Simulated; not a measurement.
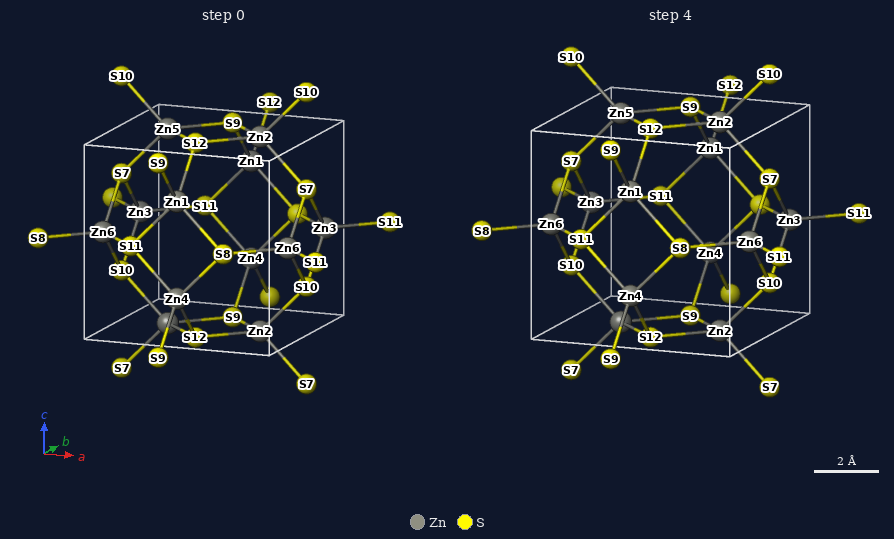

The structure of crystalline ZnS (a generated structure, set up in Pm-3n) (coarse preliminary run) before (left) and after (right) a relaxation, at one scale.

A ball-and-stick model of the cell of the calculation, seen slightly off an axis.

All numbers below come from DFT PBE, scalar-relativistic, plane waves, PAW.

Input
```yaml
crystal:
  lattice:
    - [6.23639897, 0.0, 0.0]
    - [0.0, 6.23639897, 0.0]
    - [0.0, 0.0, 6.23639897]
  atoms:
    - { symbol: Zn, position: [0.5, 0.0, 0.75] }
    - { symbol: Zn, position: [0.75, 0.5, 0.0] }
    - { symbol: Zn, position: [0.0, 0.75, 0.5] }
    - { symbol: Zn, position: [0.5, 0.0, 0.25] }
    - { symbol: Zn, position: [0.25, 0.5, 0.0] }
    - { symbol: Zn, position: [0.0, 0.25, 0.5] }
    - { symbol: S, position: [0.0, 0.5, 0.75] }
    - { symbol: S, position: [0.75, 0.0, 0.5] }
    - { symbol: S, position: [0.5, 0.75, 0.0] }
    - { symbol: S, position: [0.0, 0.5, 0.25] }
    - { symbol: S, position: [0.25, 0.0, 0.5] }
    - { symbol: S, position: [0.5, 0.25, 0.0] }
basis:
  ecutwfc: 420
kpoints:
  mp_grid: { grid: [4, 4, 4] }
hamiltonian:
  xc: pbe
scf:
  occupations: { method: gaussian, width: 0.1 }
  lower_state_search: "off"
output:
  forces: true
  stress: true
  eigenvalues: true
relax:
  adjacent_minimum: "off"
  f_tol: 0.04
  max_steps: 70
  cell: { stress_tol: 0.4 }
```

Run as
```bash
dft run input.yaml --threads 1 --pin off --max-ram 2560MiB --backend cpu --events-out ev --progress --plain --runs-dir out
```

Question: Summarise the run.

Answer: The atoms keep their places relative to the cell (all moves are under 0.005 Å). The drawn cell changes as follows: a = b = c 6.236 → 6.689 Å (+7.3 %); the volume changes by +23.4 %. Near-neighbour distances that change, for instance: Zn1–S11 2.205 → 2.365 Å. The space group stays Pm-3n (No. 223). The energy falls by 2.827 eV per cell of the calculation in 3 accepted moves (4 points after the start). All forces vanish by symmetry, so only the cell relaxes. The pressure goes from 18.87 to 0.27 GPa. The SCF was repeated once at an unchanged geometry on a basis and grid sized afresh for the cell, which shifted the energy by 30.1 meV per cell of the calculation at most.

Timing: the PBE cell relaxation behind this (12 atoms in its input) needed 56 s of wall time on one thread of Arm Neoverse V2, with a peak memory of 0.55 GiB. The host was shared, so the time is rough. The program was a development build.
